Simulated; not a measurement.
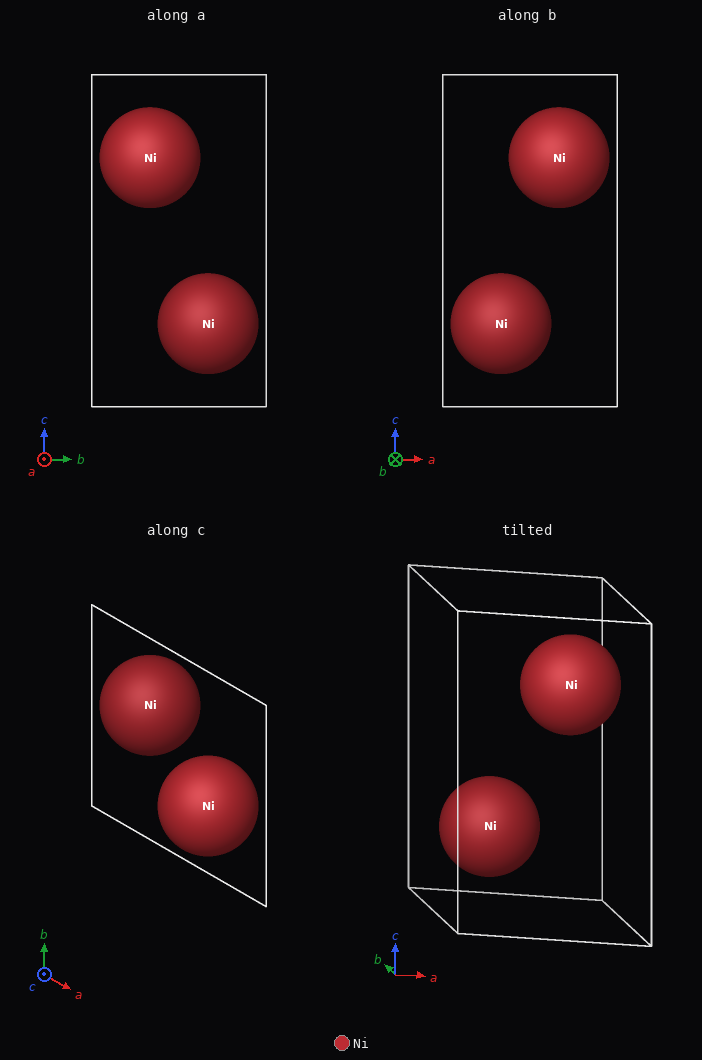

Shown here is a spheres-only view of the crystal, taken along the a axis, along the b axis, along the c axis and slightly off an axis. One conventional unit cell is framed, with atoms on its boundary repeated.

Lattice parameters: a = 2.446 Å, b = 2.446 Å, c = 4.034 Å, α = 90.00°, β = 90.00°, γ = 120.00°. Put a along x and b in the xy plane.

Put the structure into a POSCAR file.

```
Ni
1.0
     2.446    0.000    0.000
    -1.223    2.118    0.000
     0.000    0.000    4.034
Ni
2
Direct
  0.3333 0.6667 0.2500
  0.6667 0.3333 0.7500
```

The structure comes from a structure type filled with this element by a generator (whether the element takes this form wasn't checked). The picture shows the end point of a geometry optimisation with DFT, r2SCAN, plane waves (500 eV) with PAW, scalar-relativistic.

Cost: the r2SCAN relaxation behind this (2 atoms in its input) took 69 s of wall time on one thread of Intel Xeon Platinum 8259CL (Skylake/Cascade Lake). The host was shared, so the time is rough. The program was a development build.
